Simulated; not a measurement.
System: AgI, space group F-43m (No. 216) (cell built by us, not taken from a database).

Structure:
```xyz
2
Lattice="2.3438 1.3532 3.8267 -2.3438 1.3532 3.8267 0.0000 -2.7063 3.8267" Properties=species:S:1:pos:R:3 pbc="T T T"
Ag    0.0000    0.0000    0.0003
I     0.0000    0.0000    8.6098
```

Computed with an electronic-structure code: harmonic phonon frequencies at the irreducible points of a q mesh with atoms at rest in the given cell, q in fractions of the reciprocal cell vectors, no long-range term at q = 0, imaginary frequencies are negative, the first points where there are many; plane waves with PAW datasets. Level: PBE, no spin polarisation.

| setting | value |
| --- | --- |
| wave cutoff | 420 eV |
| k mesh | 6×6×6 |
| occupations | fixed |
| pressure | 0 GPa |
| phonon method | linear response |
| q mesh | 3×3×3 |

Predict the phonon frequencies at several wave vectors (in fractions of the reciprocal vectors of the given cell).

No frequency is imaginary, so the structure is stable to these displacements at the wave vectors computed. The highest mode among the wave vectors computed lies at 109.0 cm⁻¹, at (0 0.33 −0.33) (at the zone centre itself the field of polar modes is left out).

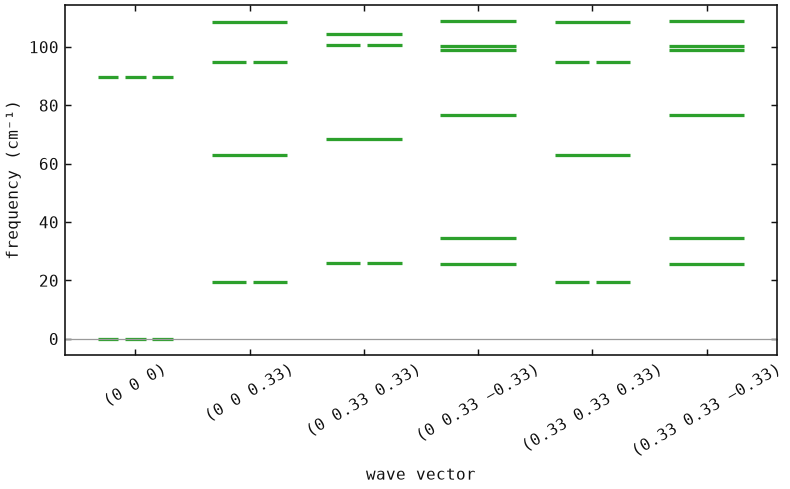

Imaginary frequencies are drawn as negative.

Caveats: response not fully shown to be converged on the k mesh.

The PBE phonon run behind this took 18 min (wall time) on one thread of Intel Xeon at 2.5 GHz (Skylake/Cascade Lake), with a peak memory of 1.1 GiB. The command was `dft run input.yaml --threads 1 --pin off --max-ram 2560MiB --backend cpu --events-out ev --progress --plain --runs-dir out`. The host was shared with other jobs. The program was a development build.
